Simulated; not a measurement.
HN2Cl: several calculations on one system

**1. Relaxation**

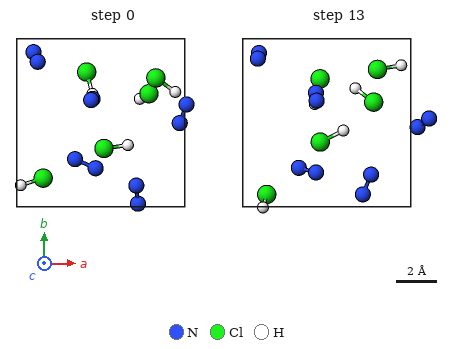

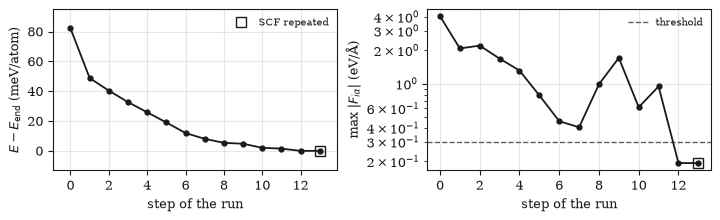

First and last geometry of a relaxation of an amorphous cell of composition HN2Cl, with the history of the run. The picture is a ball-and-stick view of the cell of the calculation, seen along the c axis.

The cell holds 5 N2 + 5 HCl. The run prepares the start of a later molecular dynamics calculation, from a guessed geometry.

Computed with DFT PBEsol, scalar-relativistic, plane waves, PAW.

The input:
```yaml
accuracy: low
crystal:
  lattice:
    - [8.431983, 0.0, 0.0]
    - [0.0, 8.431983, 0.0]
    - [0.0, 0.0, 8.431983]
  atoms:
    - { symbol: "N", position: [0.1004215, 0.9202338, 0.3488472] }
    - { symbol: "N", position: [0.1253771, 0.863025, 0.4674362] }
    - { symbol: "N", position: [0.7121761, 0.1265324, 0.5998207] }
    - { symbol: "N", position: [0.7218567, 0.0189061, 0.5205625] }
    - { symbol: "N", position: [0.3475682, 0.2836755, 0.7311836] }
    - { symbol: "N", position: [0.4697569, 0.2293888, 0.7221347] }
    - { symbol: "N", position: [0.4433124, 0.6353339, 0.7447361] }
    - { symbol: "N", position: [0.4517523, 0.6422064, 0.6111676] }
    - { symbol: "N", position: [0.9703721, 0.4980687, 0.9307576] }
    - { symbol: "N", position: [1.0107795, 0.6093442, 0.993559] }
    - { symbol: Cl, position: [0.5197362, 0.3474457, 0.2856189] }
    - { symbol: H, position: [0.6620641, 0.3672496, 0.2366911] }
    - { symbol: Cl, position: [0.1580216, 0.1707828, -0.0102639] }
    - { symbol: H, position: [0.0245876, 0.1285288, 0.0485011] }
    - { symbol: Cl, position: [0.7870774, 0.6728394, 0.2526001] }
    - { symbol: H, position: [0.7326746, 0.6426597, 0.114134] }
    - { symbol: Cl, position: [0.4167869, 0.8018427, 0.0425303] }
    - { symbol: H, position: [0.4510304, 0.6716891, 0.1127497] }
    - { symbol: Cl, position: [0.8282662, 0.7670479, 0.7543188] }
    - { symbol: H, position: [0.9437917, 0.6836259, 0.7019929] }
basis:
  ecutwfc: 420.0
kpoints:
  mp_grid: { grid: [1, 1, 1] }
hamiltonian:
  xc: pbesol
scf:
  occupations: { method: fermi_dirac, width: 0.05 }
  lower_state_search: "off"
relax:
  f_tol: 0.3
  max_steps: 15
  adjacent_minimum: "off"
```

Command:
```bash
dft run input.yaml --threads 1 --pin off --max-ram 3072MiB --backend cpu --events-out ev --progress --plain --runs-dir out
```

Did the run converge, and what did it change?

Answer. It converged. The atom that moves furthest is H14 (1.53 Å along [2 −3 2]). Largest moves by element: H 1.53 Å, N 1.21 Å, Cl 0.83 Å. The cell doesn't change. Near-neighbour distances that change, for instance: Cl15–H16 1.280 → 1.336 Å, Cl11–H12 1.280 → 1.332 Å, N1–N2 1.130 → 1.100 Å, Cl13–H14 1.280 → 1.300 Å. Over 12 accepted moves (13 points after the start) the energy falls by 82.2 meV per atom. Largest force component left free by the constraints: 4.1 eV/Å at the start, 0.19 eV/Å at the end. 1 step only repeated the SCF at the same geometry. The run took 44 s on 1 thread of Arm Neoverse V1, on a shared host, peak memory 0.49 GiB.

```csv
step,"E − E(0), meV/atom","largest force component, eV/Å",note
0,0.00,4.0702,
1,-33.34,2.0807,
2,-41.77,2.2068,
3,-49.46,1.6862,
4,-56.32,1.3161,
5,-63.14,0.7869,
6,-70.23,0.4607,
7,-74.11,0.4053,
8,-76.79,0.9902,
9,-77.41,1.7118,
10,-80.14,0.6150,
11,-80.65,0.9457,
12,-82.18,0.1934,
13,-82.18,0.1929,"same geometry, SCF repeated"
```

Limits of the set-up: the program's low-accuracy preset was used; the periodic images lie only 8.4 Å apart, so the values are limited by the cell's size.

**2. Dynamics**

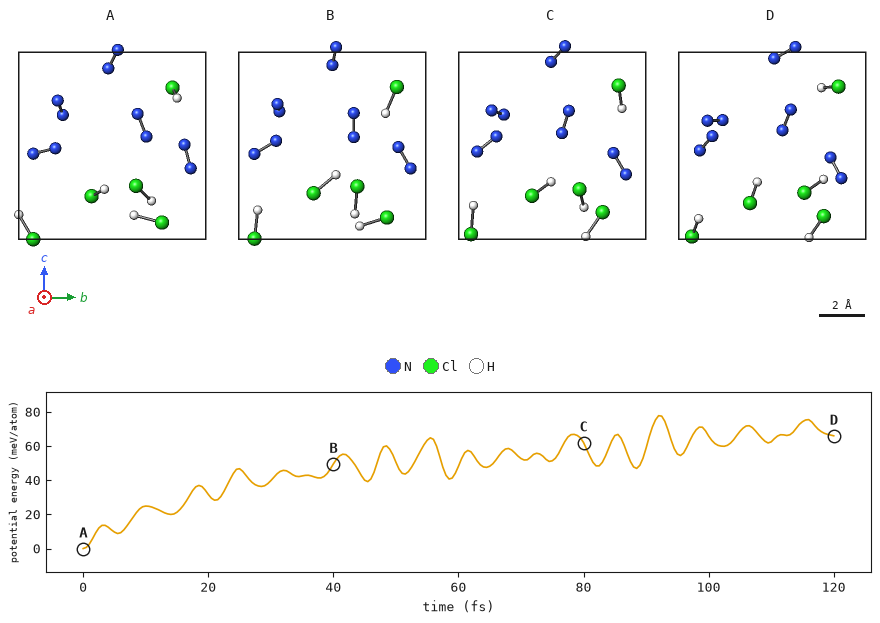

Molecular dynamics of a periodic cell with 5 N2 + 5 HCl at 0.893 g/cm³, 120 fs long. Frames (A at 0 fs, B at 40 fs, C at 80 fs, D at 120 fs) and the history of the run. Style: ball-and-stick. Shown: the simulation cell, along the a axis. Atoms that leave the cell re-enter on the other side.

The calculation used an electronic-structure code, DFT PBEsol, scalar-relativistic, plane waves, PAW. Run with plane-wave cutoff 420 eV; k-point mesh 1 × 1 × 1; Fermi-Dirac smearing 0.05 eV; low-accuracy preset; Langevin thermostat (NVT); set temperature 1000 K; time step 0.5 fs; friction 0.02 per fs.

### What happens in this trajectory?

Over the second half the temperature averages 782 K (spread ±66 K). The potential energy still changes at the end, so equilibrium isn't shown. The potential energy in the second half lies on average 61.1 meV per atom above the first frame. In the second half of the run the atoms are, in the root-mean-square, this far from where they began (common drift taken out): H 1.38 Å, N 0.74 Å, Cl 0.44 Å. The heavy atoms stay within a fraction of a molecule's size of their starting places, while the hydrogen atoms travel further, as molecules turn; so short a run doesn't tell a liquid from a solid.

Limits of the set-up: the program's low-accuracy preset was used; the periodic images lie only 8.4 Å apart, so the values are limited by the cell's size.

Cost: 12 min on 1 thread of Arm Neoverse V1, on a shared host, peak memory 0.58 GiB.

**3. Dynamics**

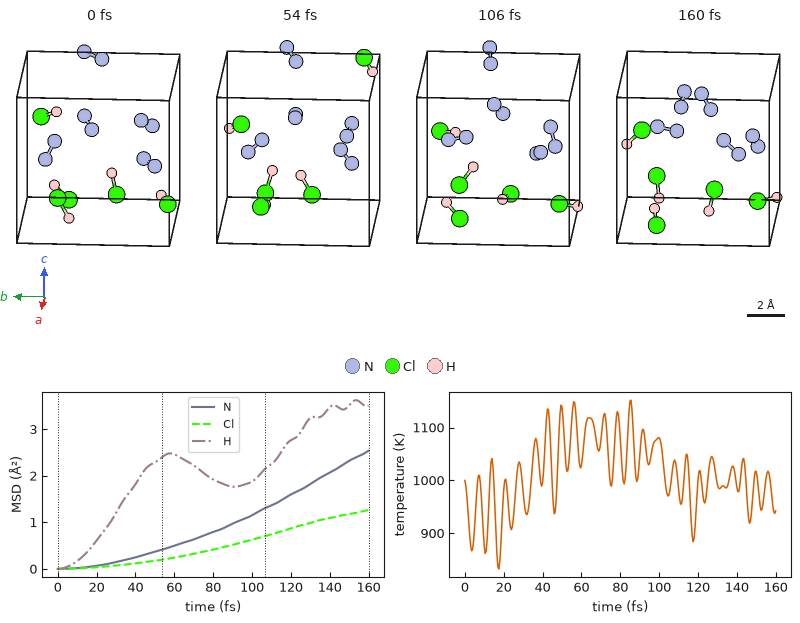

A Born-Oppenheimer molecular dynamics run of a periodic cell with 5 N2 + 5 HCl at 0.893 g/cm³, 160 fs long. It starts from the last geometry of an earlier run, with fresh velocities. Frames and the history of the run. A ball-and-stick model of the simulation cell, seen from a free direction. Atoms that leave the cell re-enter on the other side.

These are results of DFT PBEsol, scalar-relativistic, plane waves, PAW, not measurements. Run with plane-wave cutoff 420 eV; k-point mesh 1 × 1 × 1; Fermi-Dirac smearing 0.05 eV; low-accuracy preset; Nosé-Hoover thermostat (NVT); set temperature 1000 K; time step 0.5 fs; thermostat time 100.0 fs.

Q: Describe the run.

A: Over the second half the temperature averages 1009 K (spread ±48 K). The potential energy in the second half lies on average 2.8 meV per atom below the first frame. In the second half of the run the atoms are, in the root-mean-square, this far from where they began (common drift taken out): H 1.64 Å, N 1.27 Å, Cl 0.93 Å. The molecules turn and drift from their places. The conserved quantity stays between −0.1 and 0.24 meV per atom of its start. A straight-line fit has a slope that amounts to −0.0029 meV per atom over 160 fs (under 0.1 % of the mean kinetic energy), and the ripple about it is 0.9 % of the kinetic energy's fluctuation. With a drift under 2 % and a ripple under 7 %, the integration is accurate.

Limits of the set-up: the program's low-accuracy preset was used; the periodic images lie only 8.4 Å apart, so the values are limited by the cell's size.

The run took 13 min on 1 thread of Arm Neoverse V1, with other jobs on the host, peak memory 0.57 GiB.
